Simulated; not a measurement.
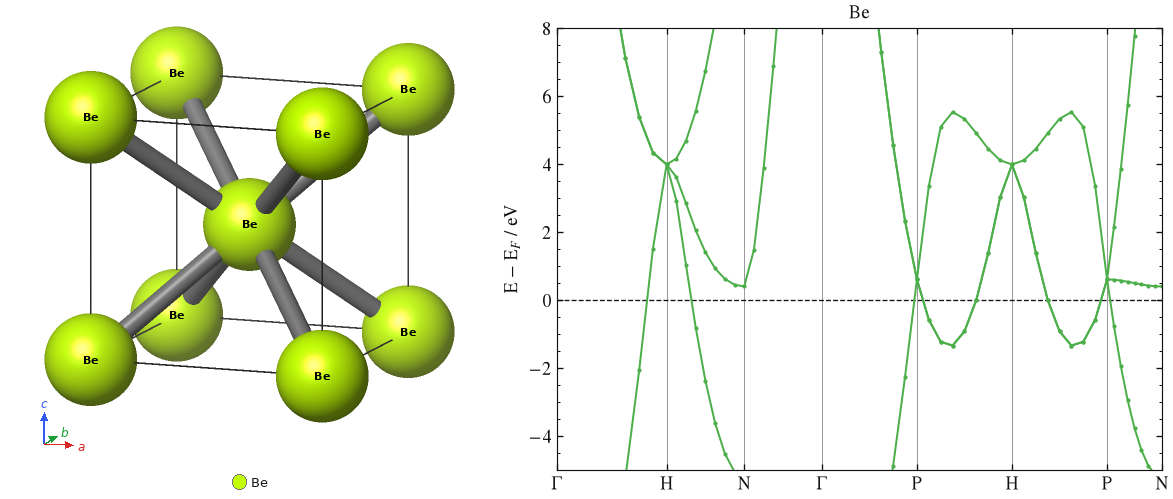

Band structure of Be, space group Im-3m, 1 atom in the cell, beside the structure. DFT, PBE, all-electron PAW with datasets made for the crystal, scalar-relativistic, no spin polarisation, 20×20×20 k mesh. Energies are counted from the Fermi level. The path runs straight from each named point to the next.

A metal: 2 bands cross the Fermi level along this path. Bands cross the Fermi level on Γ–H, H–N, Γ–P, P–H, H–P and P–N, and not on N–Γ.

The run behind this needed 3.2 s (wall time) on one thread of Arm Neoverse V2, with a peak memory of 0.27 GiB. The host was shared with other jobs. The program was a development build.
